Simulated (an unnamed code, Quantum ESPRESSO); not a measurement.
# Ballistic transmission: Pd chain with a Cl atom bridging one bond, part 2 of 4

Wanted: the transmission near the Fermi level and the conductance of this junction: Pd chain with a Cl atom bridging one bond.

Quantum ESPRESSO 7.5; plane-wave DFT, PBE, GBRV ultrasoft pseudopotentials; cross-check by the unnamed code with PAW datasets.

So far. Step 2 (Self-consistent run): The run needed 24 iterations to bring the estimated error under 1e-07 Ry; the largest force on any atom, held or free, is 2.82 eV/Å.

### Step 3. Transmission with pwcond.x

Level of this step: transmission by pwcond, lead and junction from one cell; plane-wave DFT, PBE, GBRV ultrasoft pseudopotentials (Quantum ESPRESSO).

prefixt takes both regions from one run: the lead from 0 to bdl, the scattering region from bdl to bds (units of alat). ikind = 1 puts the same lead on both sides. The program's T_tot counts both spins in a run without spin; the tables below give T per spin.

cond.in

```
&inputcond
  outdir = './out'
  prefixt = 'scf'
  tran_file = 'cond.dat'
  bdl = 0.6666666667
  bds = 4.6933333333
  ikind = 1
  ewind = 4.0
  epsproj = 1e-05
  nz1 = 7
  energy0 = 2.0
  denergy = -0.1
/
1
  0.00000000 0.00000000 1.00000000
41
```

Run with:

```bash
$ OMP_NUM_THREADS=1 mpirun -n 4 pwcond.x -in cond.in > cond.out
```

Log:

```text
[banner, memory and clock lines left out]
Program PWCOND v.7.5 starts

          URL

     ./out/scf.save/

     IMPORTANT: XC functional enforced from input :
     Exchange-correlation= PBE
                           (   1   4   3   4   0   0   0)
     Any further DFT definition will be discarded
     Please, verify this is what you really want

     negative rho (up, down):  1.062E+00 0.000E+00
     Reading collected, re-writing distributed wavefunctions

===== INPUT FILE containing all the regions =====

     GEOMETRY:

     lattice parameter (alat)  =      14.1729  a.u.
     the volume                =   13361.7023 (a.u.)^3
     the cross section         =     200.8724 (a.u.)^2
     l of the unit cell        =       4.6933 (alat)
     number of atoms/cell      =           15
     number of atomic types    =            2

     crystal axes: (cart. coord. in units of alat)
               a(1) = (  1.0000  0.0000  0.0000 )
               a(2) = (  0.0000  1.0000  0.0000 )
               a(3) = (  0.0000  0.0000  4.6933 )

   Cartesian axes

     site n.     atom                  positions (alat units)
          1        Pd     tau(  1)=(  0.5000  0.5000  4.6933  )
          2        Pd     tau(  2)=(  0.5000  0.5000  0.3333  )
          3        Pd     tau(  3)=(  0.5000  0.5000  0.6667  )
          4        Pd     tau(  4)=(  0.5000  0.5000  1.0000  )
          5        Pd     tau(  5)=(  0.5000  0.5000  1.3333  )
          6        Pd     tau(  6)=(  0.5000  0.5000  1.6667  )
          7        Pd     tau(  7)=(  0.5000  0.5000  2.0000  )
          8        Cl     tau(  8)=(  0.7203  0.5000  2.1800  )
          9        Pd     tau(  9)=(  0.5000  0.5000  2.3600  )
         10        Pd     tau( 10)=(  0.5000  0.5000  2.6933  )
         11        Pd     tau( 11)=(  0.5000  0.5000  3.0267  )
         12        Pd     tau( 12)=(  0.5000  0.5000  3.3600  )
         13        Pd     tau( 13)=(  0.5000  0.5000  3.6933  )
         14        Pd     tau( 14)=(  0.5000  0.5000  4.0267  )
         15        Pd     tau( 15)=(  0.5000  0.5000  4.3600  )

     nr1s                      =           54
     nr2s                      =           54
     nr3s                      =          250
     nr1sx                     =           54
     nr2sx                     =           54
     nr3sx                     =          250
     nr1                       =           60
     nr2                       =           60
     nr3                       =          288
     nr1x                      =           60
     nr2x                      =           60
     nr3x                      =          288

 _______________________________
  Radii of nonlocal spheres:

     type       ibeta     ang. mom.          radius (alat units)
       Pd         1         0                    0.1645
       Pd         2         0                    0.1645
       Pd         3         1                    0.1645
       Pd         4         1                    0.1645
       Pd         5         2                    0.1645
       Pd         6         2                    0.1645
       Cl         1         0                    0.0921
       Cl         2         0                    0.0921
       Cl         3         1                    0.0921
       Cl         4         1                    0.0921
       Cl         5         2                    0.0921
       Cl         6         2                    0.0921
----- General information -----

--- T calc. with identical leads (ikind=1) ---

     nrx                       =           54
     nry                       =           54
     nz1                       =            7

     energy0               =         2.0E+00
     denergy               =        -1.0E-01
     nenergy               =         41
     ecut2d                =         3.4E+01
     ewind                 =         4.0E+00
     epsproj               =         1.0E-05

     number of k_|| points=    1
                       cryst. coord.
        k(    1) = (   0.0000000   0.0000000), wk =   1.0000000
----- Information about left/right lead -----

     nocros                   =           18
     noins                    =           18
     norb                     =           54
     norbf                    =          252
     nrz                      =           36

      iorb      type   ibeta   ang. mom.   m       position (alat)
        1        1       1        0        1   taunew(   1)=(  0.5000  0.5000  0.0000)
        2        1       2        0        1   taunew(   2)=(  0.5000  0.5000  0.0000)
        3        1       3        1        1   taunew(   3)=(  0.5000  0.5000  0.0000)
        4        1       3        1        2   taunew(   4)=(  0.5000  0.5000  0.0000)
        5        1       3        1        3   taunew(   5)=(  0.5000  0.5000  0.0000)
        6        1       4        1        1   taunew(   6)=(  0.5000  0.5000  0.0000)
        7        1       4        1        2   taunew(   7)=(  0.5000  0.5000  0.0000)
        8        1       4        1        3   taunew(   8)=(  0.5000  0.5000  0.0000)
        9        1       5        2        1   taunew(   9)=(  0.5000  0.5000  0.0000)
       10        1       5        2        2   taunew(  10)=(  0.5000  0.5000  0.0000)
       11        1       5        2        3   taunew(  11)=(  0.5000  0.5000  0.0000)
       12        1       5        2        4   taunew(  12)=(  0.5000  0.5000  0.0000)
       13        1       5        2        5   taunew(  13)=(  0.5000  0.5000  0.0000)
       14        1       6        2        1   taunew(  14)=(  0.5000  0.5000  0.0000)
       15        1       6        2        2   taunew(  15)=(  0.5000  0.5000  0.0000)
       16        1       6        2        3   taunew(  16)=(  0.5000  0.5000  0.0000)
       17        1       6        2        4   taunew(  17)=(  0.5000  0.5000  0.0000)
       18        1       6        2        5   taunew(  18)=(  0.5000  0.5000  0.0000)
       19        1       1        0        1   taunew(  19)=(  0.5000  0.5000  0.3333)
       20        1       2        0        1   taunew(  20)=(  0.5000  0.5000  0.3333)
       21        1       3        1        1   taunew(  21)=(  0.5000  0.5000  0.3333)
       22        1       3        1        2   taunew(  22)=(  0.5000  0.5000  0.3333)
       23        1       3        1        3   taunew(  23)=(  0.5000  0.5000  0.3333)
       24        1       4        1        1   taunew(  24)=(  0.5000  0.5000  0.3333)
       25        1       4        1        2   taunew(  25)=(  0.5000  0.5000  0.3333)
       26        1       4        1        3   taunew(  26)=(  0.5000  0.5000  0.3333)
       27        1       5        2        1   taunew(  27)=(  0.5000  0.5000  0.3333)
[...]
240        1       4        1        1   taunew( 240)=(  0.5000  0.5000  4.0267)
      241        1       4        1        2   taunew( 241)=(  0.5000  0.5000  4.0267)
      242        1       4        1        3   taunew( 242)=(  0.5000  0.5000  4.0267)
      243        1       5        2        1   taunew( 243)=(  0.5000  0.5000  4.0267)
      244        1       5        2        2   taunew( 244)=(  0.5000  0.5000  4.0267)
      245        1       5        2        3   taunew( 245)=(  0.5000  0.5000  4.0267)
      246        1       5        2        4   taunew( 246)=(  0.5000  0.5000  4.0267)
      247        1       5        2        5   taunew( 247)=(  0.5000  0.5000  4.0267)
      248        1       6        2        1   taunew( 248)=(  0.5000  0.5000  4.0267)
      249        1       6        2        2   taunew( 249)=(  0.5000  0.5000  4.0267)
      250        1       6        2        3   taunew( 250)=(  0.5000  0.5000  4.0267)
      251        1       6        2        4   taunew( 251)=(  0.5000  0.5000  4.0267)
      252        1       6        2        5   taunew( 252)=(  0.5000  0.5000  4.0267)
 ngper, shell number =          545          70
 ngper, n2d =          545         216
---  E-Ef =    2.0000000  k =    0.0000000   0.0000000
---  ie =          1  ik =          1
 Nchannels of the left tip =            1
 Right moving states:
   k1(2pi/a)   k2(2pi/a)   E-Ef (eV)
  -0.3222030   0.0000057   2.0000000
 Left moving states:
   k1(2pi/a)   k2(2pi/a)   E-Ef (eV)
   0.3222030   0.0000057   2.0000000

 to transmit
 Band j to band i transmissions and reflections:
    j         i     |T_ij|^2    |R_ij|^2

    1 -->     1     0.28687     0.71313
   Total T_j, R_j =    0.28687  0.71313

E-Ef(ev), T(x2 spins) =    2.0000000   0.5737427
---  E-Ef =    1.9000000  k =    0.0000000   0.0000000
---  ie =          2  ik =          1
 Nchannels of the left tip =            1
 Right moving states:
   k1(2pi/a)   k2(2pi/a)   E-Ef (eV)
  -0.3329839   0.0000051   1.9000000
 Left moving states:
   k1(2pi/a)   k2(2pi/a)   E-Ef (eV)
   0.3329839   0.0000051   1.9000000

 to transmit
 Band j to band i transmissions and reflections:
    j         i     |T_ij|^2    |R_ij|^2

    1 -->     1     0.25940     0.74060
   Total T_j, R_j =    0.25940  0.74060

E-Ef(ev), T(x2 spins) =    1.9000000   0.5188025
---  E-Ef =    1.8000000  k =    0.0000000   0.0000000
---  ie =          3  ik =          1
 Nchannels of the left tip =            1
 Right moving states:
   k1(2pi/a)   k2(2pi/a)   E-Ef (eV)
  -0.3440505   0.0000045   1.8000000
 Left moving states:
   k1(2pi/a)   k2(2pi/a)   E-Ef (eV)
   0.3440505   0.0000045   1.8000000

 to transmit
 Band j to band i transmissions and reflections:
    j         i     |T_ij|^2    |R_ij|^2

    1 -->     1     0.23693     0.76307
   Total T_j, R_j =    0.23693  0.76307

E-Ef(ev), T(x2 spins) =    1.8000000   0.4738604
[... further energies and points left out ...]
---  E-Ef =   -1.8000000  k =    0.0000000   0.0000000
---  ie =         39  ik =          1
 Nchannels of the left tip =            3
 Right moving states:
   k1(2pi/a)   k2(2pi/a)   E-Ef (eV)
   0.4284898   0.0000628  -1.8000000
   0.4284898   0.0000628  -1.8000000
  -0.4937330   0.0000341  -1.8000000
 Left moving states:
   k1(2pi/a)   k2(2pi/a)   E-Ef (eV)
  -0.4284898   0.0000628  -1.8000000
  -0.4284898   0.0000628  -1.8000000
   0.4937330   0.0000341  -1.8000000

 to transmit
 Band j to band i transmissions and reflections:
    j         i     |T_ij|^2    |R_ij|^2

    1 -->     1     0.31764     0.00068
    1 -->     2     0.00059     0.68092
    1 -->     3     0.00013     0.00004
   Total T_j, R_j =    0.31836  0.68164

    2 -->     1     0.00058     0.54794
    2 -->     2     0.17746     0.00068
    2 -->     3     0.20571     0.06762
   Total T_j, R_j =    0.38375  0.61625

    3 -->     1     0.00012     0.06782
    3 -->     2     0.16994     0.00004
    3 -->     3     0.74025     0.02183
   Total T_j, R_j =    0.91031  0.08969

E-Ef(ev), T(x2 spins) =   -1.8000000   3.2248458
---  E-Ef =   -1.9000000  k =    0.0000000   0.0000000
---  ie =         40  ik =          1
 Nchannels of the left tip =            3
 Right moving states:
   k1(2pi/a)   k2(2pi/a)   E-Ef (eV)
   0.4010615   0.0000625  -1.9000000
   0.4010615   0.0000625  -1.9000000
   0.4929114   0.0000337  -1.9000000
 Left moving states:
   k1(2pi/a)   k2(2pi/a)   E-Ef (eV)
  -0.4010615   0.0000625  -1.9000000
  -0.4010615   0.0000625  -1.9000000
  -0.4929114   0.0000337  -1.9000000

 to transmit
 Band j to band i transmissions and reflections:
    j         i     |T_ij|^2    |R_ij|^2

    1 -->     1     0.22578     0.00060
    1 -->     2     0.00043     0.77308
    1 -->     3     0.00009     0.00002
   Total T_j, R_j =    0.22630  0.77370

    2 -->     1     0.00043     0.57977
    2 -->     2     0.19773     0.00060
    2 -->     3     0.18403     0.03745
   Total T_j, R_j =    0.38218  0.61782

    3 -->     1     0.00013     0.03759
    3 -->     2     0.21839     0.00002
    3 -->     3     0.73899     0.00488
   Total T_j, R_j =    0.95751  0.04249

E-Ef(ev), T(x2 spins) =   -1.9000000   3.1319874
---  E-Ef =   -2.0000000  k =    0.0000000   0.0000000
---  ie =         41  ik =          1
 Nchannels of the left tip =            3
 Right moving states:
   k1(2pi/a)   k2(2pi/a)   E-Ef (eV)
   0.3721766   0.0000623  -2.0000000
   0.3721766   0.0000623  -2.0000000
   0.4791944   0.0000333  -2.0000000
 Left moving states:
   k1(2pi/a)   k2(2pi/a)   E-Ef (eV)
  -0.3721766   0.0000623  -2.0000000
  -0.3721766   0.0000623  -2.0000000
  -0.4791944   0.0000333  -2.0000000

 to transmit
 Band j to band i transmissions and reflections:
    j         i     |T_ij|^2    |R_ij|^2

    1 -->     1     0.17149     0.00040
    1 -->     2     0.00031     0.82769
    1 -->     3     0.00009     0.00002
   Total T_j, R_j =    0.17189  0.82811

    2 -->     1     0.00032     0.51279
    2 -->     2     0.22507     0.00040
    2 -->     3     0.21286     0.04856
   Total T_j, R_j =    0.43825  0.56175

    3 -->     1     0.00010     0.04869
    3 -->     2     0.21743     0.00002
    3 -->     3     0.72570     0.00806
   Total T_j, R_j =    0.94323  0.05677

E-Ef(ev), T(x2 spins) =   -2.0000000   3.1067442
   T_tot     2.00000      0.57374E+00
   T_tot     1.90000      0.51880E+00
   T_tot     1.80000      0.47386E+00
   T_tot     1.70000      0.43810E+00
   T_tot     1.60000      0.41094E+00
   T_tot     1.50000      0.39212E+00
   T_tot     1.40000      0.38178E+00
   T_tot     1.30000      0.38037E+00
   T_tot     1.20000      0.38851E+00
   T_tot     1.10000      0.40653E+00
   T_tot     1.00000      0.43346E+00
   T_tot     0.90000      0.46551E+00
   T_tot     0.80000      0.49312E+00
   T_tot     0.70000      0.23400E+00
   T_tot     0.60000      0.62380E+00
   T_tot     0.50000      0.71655E+00
   T_tot     0.40000      0.97631E+00
   T_tot     0.30000      0.16083E+01
   T_tot     0.20000      0.18499E+01
   T_tot     0.10000      0.28150E+01
   T_tot    -0.00000      0.34580E+01
   T_tot    -0.10000      0.33036E+01
   T_tot    -0.20000      0.30356E+01
   T_tot    -0.30000      0.27863E+01
   T_tot    -0.40000      0.28300E+01
   T_tot    -0.50000      0.46625E+01
   T_tot    -0.60000      0.47324E+01
   T_tot    -0.70000      0.56856E+01
   T_tot    -0.80000      0.57160E+01
   T_tot    -0.90000      0.61214E+01
   T_tot    -1.00000      0.60504E+01
   T_tot    -1.10000      0.56145E+01
   T_tot    -1.20000      0.55314E+01
   T_tot    -1.30000      0.32109E+01
   T_tot    -1.40000      0.31812E+01
   T_tot    -1.50000      0.28610E+01
   T_tot    -1.60000      0.30450E+01
   T_tot    -1.70000      0.33038E+01
   T_tot    -1.80000      0.32248E+01
   T_tot    -1.90000      0.31320E+01
   T_tot    -2.00000      0.31067E+01

Note: The following floating-point exceptions are signalling: IEEE_UNDERFLOW_FLAG
Note: The following floating-point exceptions are signalling: IEEE_UNDERFLOW_FLAG
Note: The following floating-point exceptions are signalling: IEEE_UNDERFLOW_FLAG
Note: The following floating-point exceptions are signalling: IEEE_UNDERFLOW_FLAG
```

Numbers from this step:

```
lead channels at the Fermi level, one spin : 4
transmission at the Fermi level, one spin  : 1.729
conductance                                : 1.729 G₀
```

Per spin. The open channels by energy, zero at the Fermi level:

```tsv
energy (eV)	open channels
-2.00	3
-1.70	3
-1.40	3
-1.10	5
-0.80	5
-0.50	4
-0.20	4
0.00	4
0.20	1
0.50	1
0.80	1
1.10	1
1.40	1
1.70	1
2.00	1
```

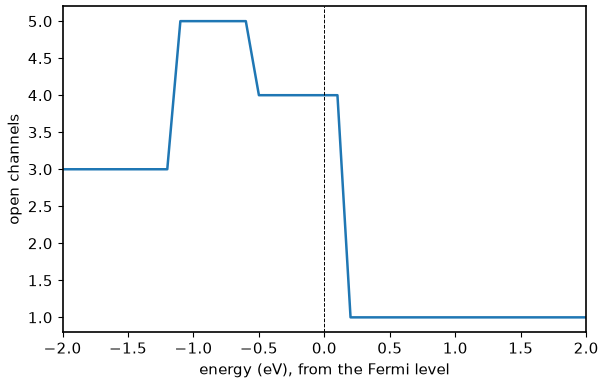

Open channels against energy.

Per spin. Table of transmission by energy, zero at the Fermi level:

```tsv
energy (eV)	transmission
-2.0000	1.55
-1.8000	1.61
-1.5000	1.43
-1.3000	1.61
-1.0000	3.03
-0.9000	3.06
-0.8000	2.86
-0.5000	2.33
-0.3000	1.39
0.0000	1.73
0.2000	0.925
0.5000	0.358
0.7000	0.117
1.0000	0.217
1.2000	0.194
1.5000	0.196
1.7000	0.219
2.0000	0.287
```

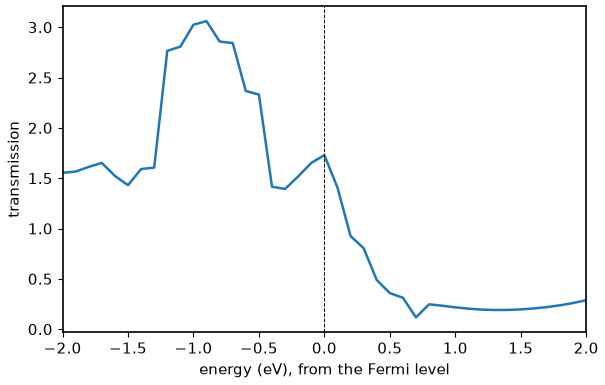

Transmission against energy.

Routines nest. By routine:

```tsv
routine	calls
PWCOND	1
scatter_forw	82
compbs	41
compbs_2	41
local	1
init	1
poten	1
```

The run is unpolarised; a magnetic state was not tried, may lie lower and would change T.

At no point does T exceed the number of channels.

(Continued in part 3 of 4.)

[Logs are printed without paths, hosts, clocks, repeated set-up lines and the standing remarks that a program may print on its own settings, such as how far it seeks lower states.]

[Hosts, paths, dates, database ids (printed as entryN), source tags and the programs' standing remarks are cut or masked in the printed files.]

[Maps of the electrostatic potential energy from the unnamed code leave out the sawtooth potential of an applied field or a dipole correction, so their vacuum need not be flat; planar profiles and work functions include it.]
